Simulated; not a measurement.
# Calculations on NaLuSe2

### Relaxation

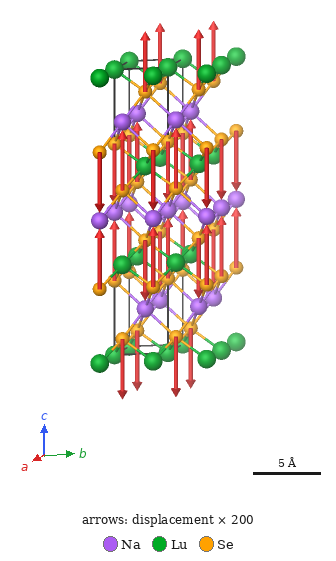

A relaxation of solid NaLuSe2 (built on the NaFeO2 type). The starting structure is drawn; red arrows show the displacements (the part carried along by the change of the cell is left out), 200 times their true length.

Style: ball-and-stick. Shown: the conventional cell (3 times the calculation's cell), repeated 2 × 2 × 1 with one cell outlined, slightly off an axis. Lengths and directions refer to the drawn axes.

Case: volume × 1.100.

All numbers below come from DFT PBE, scalar-relativistic, plane waves, PAW.

The input:
```yaml
crystal:
  lattice:
    - [2.0906329276, 1.2070274835, 7.2941492271]
    - [-2.0906329276, 1.2070274835, 7.2941492271]
    - [0.0, -2.4140549671, 7.2941492271]
  atoms:
    - { symbol: Na, position: [0.5, 0.5, 0.5] }
    - { symbol: Lu, position: [0.0, 0.0, 0.0] }
    - { symbol: Se, position: [0.2605605359, 0.2605605359, 0.2605605359] }
    - { symbol: Se, position: [0.7394394641, 0.7394394641, 0.7394394641] }
basis:
  ecutwfc: 420
  ecutrho_ratio: 4
kpoints:
  mp_grid: { grid: [10, 10, 10] }
hamiltonian:
  xc: pbe
scf:
  occupations: { method: gaussian, width: 0.05 }
output:
  forces: true
  stress: true
  eigenvalues: true
relax:
  f_tol: 0.01
  max_steps: 40
  cell: { stress_tol: 0.1, fix: [volume] }
```

Run as
```bash
dft run input.yaml --threads 2 --pin off --max-ram 2662MiB --backend cpu --events-out ev --progress --plain --runs-dir out
```

Which element moves most?

Selenium: up to 0.023 Å, against 0.000 Å for lutetium.

Describe the change and its energy.

The largest moves relative to the cell, 0.023 Å, are those of Se3 and Se4. Se3 goes along +c. Lu and Na stay in place. The drawn cell changes at constant volume: a = b 4.181 → 4.172 Å (−0.2 %), c 21.882 → 21.975 Å (+0.4 %). Among the contacts that change: Na1–Se3 3.170 → 3.187 Å, Lu2–Se3 2.892 → 2.879 Å. The space group stays R-3m (No. 166). After 2 accepted moves (3 points after the start) the energy has fallen by 0.9 meV per atom. The largest force component goes from 0.14 to 0.00038 eV/Å. Pressure: −3.38 GPa at the start and −3.02 GPa at the end. The SCF was repeated once at an unchanged geometry on a basis and grid sized afresh for the cell, which shifted the energy by less than 0.05 meV per atom at most. Cost: 76 s on 2 threads of Arm Neoverse V2, on a shared host, peak memory 0.67 GiB.

### Relaxation

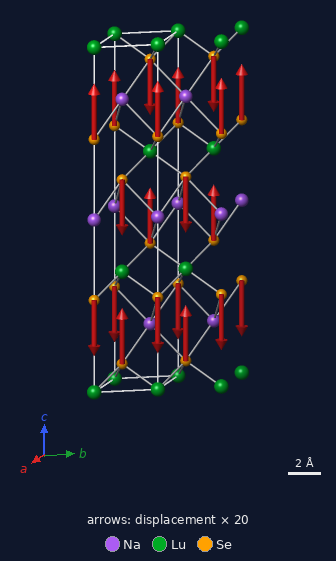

A relaxation of a crystal of NaLuSe₂ (built on the NaFeO2 type). The starting structure is drawn; red arrows show the displacements (the part carried along by the change of the cell is left out), magnified 20 times.

A ball-and-stick model of the conventional cell (3 times the calculation's cell), repeated 1 × 2 × 1 with one cell outlined, seen slightly off an axis. Lengths and directions refer to the drawn axes.

Level of theory: DFT PBE, scalar-relativistic, plane waves, PAW. Set-up: plane-wave cutoff 420 eV; k-point mesh 10 × 10 × 10; occupations gaussian; smearing width 0.05 eV; no spin polarisation; cell and atoms relaxed; force threshold 0.01 eV/Å; at most 60 steps.

### Which element moves most?

Selenium: up to 0.18 Å, against 0.00 Å for lutetium.

### What happened in the run?

Over 4 accepted moves (5 points after the start) the energy falls by 0.192 eV per cell of the calculation. The largest force component goes from 1 to 0.0075 eV/Å. Pressure: 1.07 GPa at the start and 0.02 GPa at the end. The SCF was repeated once at an unchanged geometry on a basis and grid sized afresh for the cell, which shifted the energy by 0.6 meV per cell of the calculation at most. The largest moves relative to the cell, 0.18 Å, are those of Se atoms. Lu and Na stay in place. Cell: a = b 4.070 → 4.069 Å (0.0 %), c 22.161 → 21.007 Å (−5.2 %). Volume −5.2 %. Some distances before and after: Na–Se 3.230 → 3.035 Å, Lu–Se 2.775 → 2.831 Å. Among the angles between lasting bonds that change: Na–Se–Na 78.1° → 84.2°, Se–Na–Se 101.9° → 95.8°, Se–Na–Se 78.1° → 84.2°. The space group stays R-3m (No. 166).

### A change

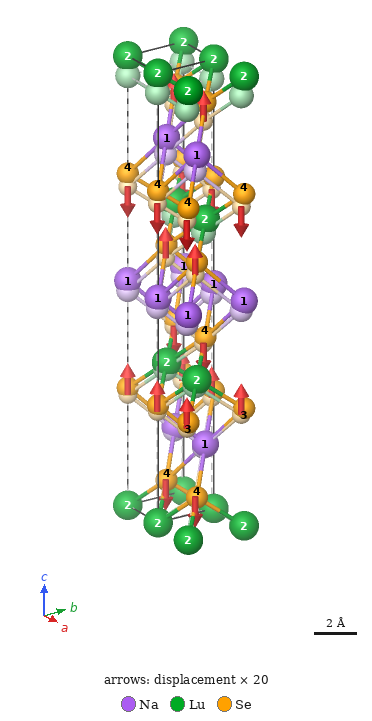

Solid NaLuSe2 (built on the NaFeO2 type), drawn pale, and a changed version of it, drawn solid. The red arrows show how the atoms are displaced (without the part that the change of the cell carries along), magnified 20 times. Style: ball-and-stick. Shown: the conventional cell (3 times the calculation's cell), repeated 2 × 1 × 1 with one cell outlined, slightly off an axis. Lengths and directions refer to the drawn axes.

The calculation used DFT PBE, scalar-relativistic, plane waves, PAW. Settings: plane-wave cutoff 420 eV; k-point mesh 10 × 10 × 10; occupations gaussian; smearing width 0.05 eV; no spin polarisation.

What was done to the structure, and with what result?

Answer. The volume is changed by +10.0 %. The cell's shape and the atoms are relaxed at that volume. It costs 25.8 meV per atom. The pressure goes from 0.0 to −3.0 GPa. The volume changes by +10.0 %, with a = b 4.069 → 4.172 Å (+2.5 %), c 21.007 → 21.975 Å (+4.6 %). The largest moves relative to the cell, 0.076 Å, are those of Se3 and Se4. Se4 goes along −c. Lu and Na stay in place. Near-neighbour distances before and after: Na–Se 3.035 → 3.187 Å, Lu–Se 2.831 → 2.879 Å. The space group stays R-3m (No. 166).
